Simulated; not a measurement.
LaSi$_{2}$Ni$_{2}$: several calculations on one system

### Relaxation

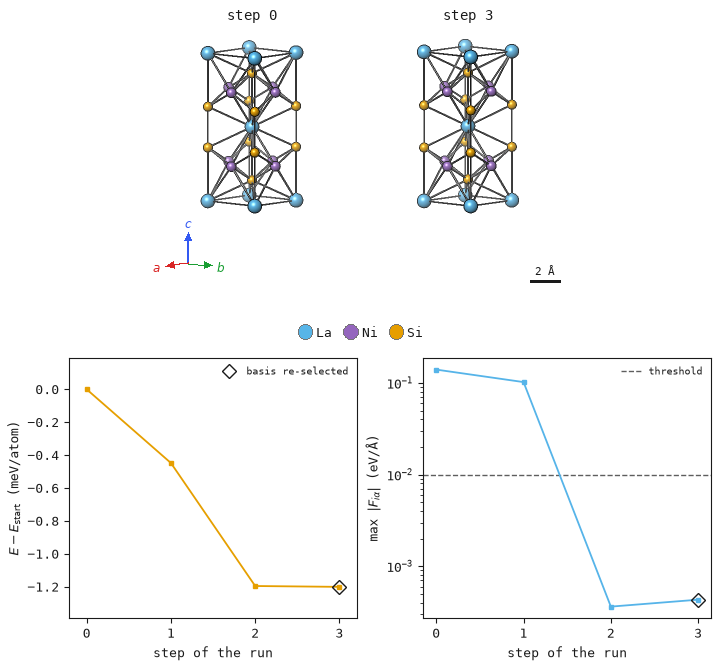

First and last geometry of a relaxation of a crystal of LaSi₂Ni₂ (built on the ThCr2Si2 type), with the history of the run. The picture is a ball-and-stick view of the conventional cell (2 times the calculation's cell), seen from a free direction. Lengths and directions refer to the drawn axes.

Case: volume × 1.070.

The calculation used DFT r2SCAN, scalar-relativistic, plane waves, PAW.

The input:
```yaml
crystal:
  lattice:
    - [-2.0902633306, 2.0902633306, 4.982489557]
    - [2.0902633306, -2.0902633306, 4.982489557]
    - [2.0902633306, 2.0902633306, -4.982489557]
  atoms:
    - { symbol: La, position: [0.0, 0.0, 0.0] }
    - { symbol: Ni, position: [0.75, 0.25, 0.5], spin: 0.05 }
    - { symbol: Ni, position: [0.25, 0.75, 0.5], spin: 0.05 }
    - { symbol: Si, position: [0.361775346, 0.361775346, 0.0] }
    - { symbol: Si, position: [0.638224654, 0.638224654, 0.0] }
basis:
  ecutwfc: 500
  ecutrho_ratio: 4
kpoints:
  mp_grid: { grid: [10, 10, 10] }
hamiltonian:
  xc: r2scan
scf:
  occupations: { method: gaussian, width: 0.05 }
output:
  forces: true
  stress: true
  eigenvalues: true
  populations: true
magnetization:
  spin_polarized: true
relax:
  f_tol: 0.01
  max_steps: 40
  cell: { stress_tol: 0.1, fix: [volume] }
```

Launched with:
```bash
dft run input.yaml --threads 4 --pin off --max-ram 8192MiB --backend cpu --events-out ev --progress --plain --runs-dir out
```

> Did the run converge, and what did it change?

It converged. The energy falls by 1.2 meV per atom in 2 accepted moves (3 points after the start). Largest force component: 0.14 eV/Å at the start, 0.00043 eV/Å at the end. Pressure: −7.26 GPa at the start and −6.49 GPa at the end. At 1 point the geometry stayed and the basis and grid were re-selected for the new cell (energy shift of less than 0.05 meV per atom at most each time). The largest moves relative to the cell, 0.035 Å, are those of Si4 and Si5. Si5 goes along +c. La and Ni stay in place. The drawn cell changes at constant volume: a = b 4.181 → 4.161 Å (−0.5 %), c 9.965 → 10.057 Å (+0.9 %). Some distances before and after: Ni2–Si4 2.369 → 2.348 Å, La1–Ni2 3.252 → 3.264 Å, La1–Si4 3.261 → 3.270 Å. The space group stays I4/mmm (No. 139). The program noted that the starting moments weren't kept. The run took 2 min on 4 threads of Arm Neoverse V2 (shared host), peak memory 1.3 GiB.

### Relaxation

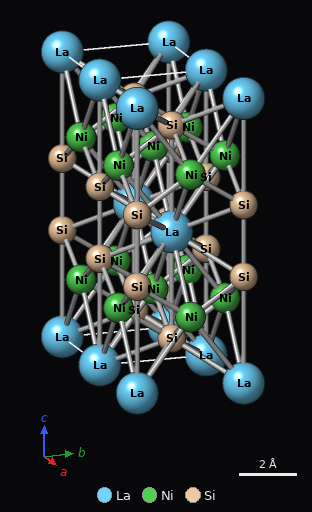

Starting structure of a crystal of LaSi2Ni2 (built on the ThCr2Si2 type) (coarse preliminary run). A ball-and-stick model of the conventional cell (2 times the calculation's cell), repeated 2 × 1 × 1 with one cell outlined, seen slightly off an axis. Lengths and directions refer to the drawn axes.

All numbers below come from an electronic-structure code, DFT PBE, scalar-relativistic, plane waves, PAW.

Input file:
```yaml
crystal:
  lattice:
    - [-1.9891646479, 1.9891646479, 5.2092480136]
    - [1.9891646479, -1.9891646479, 5.2092480136]
    - [1.9891646479, 1.9891646479, -5.2092480136]
  atoms:
    - { symbol: La, position: [0.0, 0.0, 0.0] }
    - { symbol: Ni, position: [0.75, 0.25, 0.5], spin: 0.8 }
    - { symbol: Ni, position: [0.25, 0.75, 0.5], spin: 0.8 }
    - { symbol: Si, position: [0.374, 0.374, 0.0] }
    - { symbol: Si, position: [0.626, 0.626, 0.0] }
basis:
  ecutwfc: 420
  ecutrho_ratio: 4
kpoints:
  mp_grid: { grid: [8, 8, 8] }
hamiltonian:
  xc: pbe
scf:
  occupations: { method: gaussian, width: 0.05 }
output:
  forces: true
  stress: true
  eigenvalues: true
  populations: true
magnetization:
  spin_polarized: true
relax:
  f_tol: 0.03
  max_steps: 60
  cell: { stress_tol: 0.3 }
```

Launched with:
```bash
dft run input.yaml --threads 4 --pin off --max-ram 8192MiB --backend cpu --events-out ev --progress --plain --runs-dir out
```

Where does the relaxation end?

Answer. The energy falls by 41.5 meV per atom in 4 accepted moves (5 points after the start). The largest force component goes from 0.72 to 0.0037 eV/Å. Pressure: −0.72 GPa at the start and 0.11 GPa at the end. The SCF was repeated once at an unchanged geometry on a basis and grid sized afresh for the cell, which shifted the energy by less than 0.05 meV per atom at most. The largest moves relative to the cell, 0.066 Å, are those of Si4 and Si5. Si4 goes along −c. Ni and La stay in place. Cell: a = b 3.978 → 4.108 Å (+3.3 %), c 10.418 → 9.738 Å (−6.5 %). Volume −0.4 %. Near-neighbour distances that change, for instance: La1–Si4 3.897 → 3.576 Å, La1–Ni2 3.277 → 3.185 Å, La1–Si4 (another image) 3.104 → 3.179 Å, Si4–Si5 2.625 → 2.586 Å. The space group stays I4/mmm (No. 139). The program noted that the starting moments weren't kept.

Step by step:

```json
{"step": "0", "E − E(0), meV/atom": "0.00", "largest force component, eV/Å": "0.7168", "pressure, GPa": "-0.72", "volume, Å³/atom": "16.489", "note": ""}
{"step": "1", "E − E(0), meV/atom": "-38.62", "largest force component, eV/Å": "0.1982", "pressure, GPa": "-1.58", "volume, Å³/atom": "16.636", "note": ""}
{"step": "2", "E − E(0), meV/atom": "-40.86", "largest force component, eV/Å": "0.0868", "pressure, GPa": "0.46", "volume, Å³/atom": "16.360", "note": ""}
{"step": "3", "E − E(0), meV/atom": "-41.33", "largest force component, eV/Å": "0.0611", "pressure, GPa": "-0.16", "volume, Å³/atom": "16.452", "note": ""}
{"step": "4", "E − E(0), meV/atom": "-41.42", "largest force component, eV/Å": "0.0034", "pressure, GPa": "0.09", "volume, Å³/atom": "16.431", "note": ""}
{"step": "5", "E − E(0), meV/atom": "-41.46", "largest force component, eV/Å": "0.0037", "pressure, GPa": "0.11", "volume, Å³/atom": "16.431", "note": "same geometry, new basis"}
```

The structure at the end:

```
CELL_PARAMETERS angstrom
-2.05387 2.05387 4.86898
2.05387 -2.05387 4.86898
2.05387 2.05387 -4.86898
ATOMIC_POSITIONS crystal
La 0.00000 0.00000 0.00000
Ni 0.75000 0.25000 0.50000
Ni 0.25000 0.75000 0.50000
Si 0.36721 0.36721 0.00000
Si 0.63279 0.63279 0.00000
```

The end point in the same view:

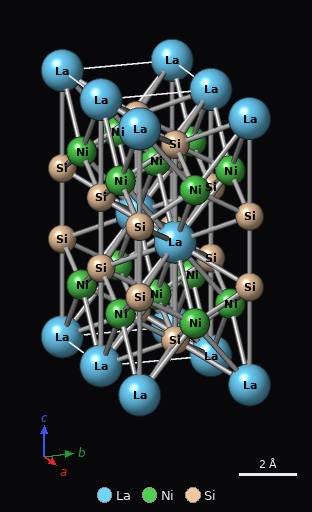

### A change

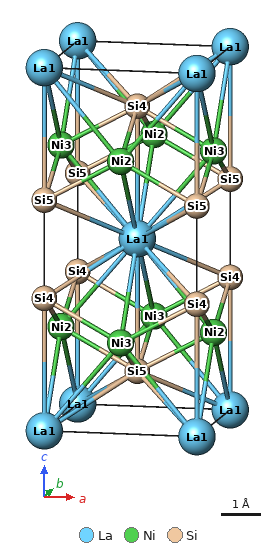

Reference structure: a crystal of LaSi$_{2}$Ni$_{2}$ (built on the ThCr2Si2 type). Style: ball-and-stick. Shown: the conventional cell (2 times the calculation's cell), slightly off an axis. Lengths and directions refer to the drawn axes.

Computed with DFT r2SCAN, scalar-relativistic, plane waves, PAW. Settings: plane-wave cutoff 500 eV; k-point mesh 10 × 10 × 10; occupations gaussian; smearing width 0.05 eV; collinear spin.

The variant: The cell is strained by +0.9 % along a and −0.1 % across it (volume +0.8 %), the atoms keeping their fractional coordinates. No relaxation follows.

> What is the effect?

Among the bonded contacts that change: Ni–Si 2.333 → 2.331 to 2.349 Å, La–Ni 3.175 → 3.172 to 3.186 Å, La–Si 3.183 → 3.194 Å. The space group (tolerance 0.01 Å) goes from I4/mmm (No. 139) to Immm (No. 71). Energy change: +1.2 meV per atom. The pressure goes from −0.2 to −1.3 GPa. The principal stresses (compression positive) are −0.6 GPa along b, −1.0 GPa along c, −2.3 GPa along a. The largest forces, 0.032 eV/Å, act on Ni2 and Ni3.
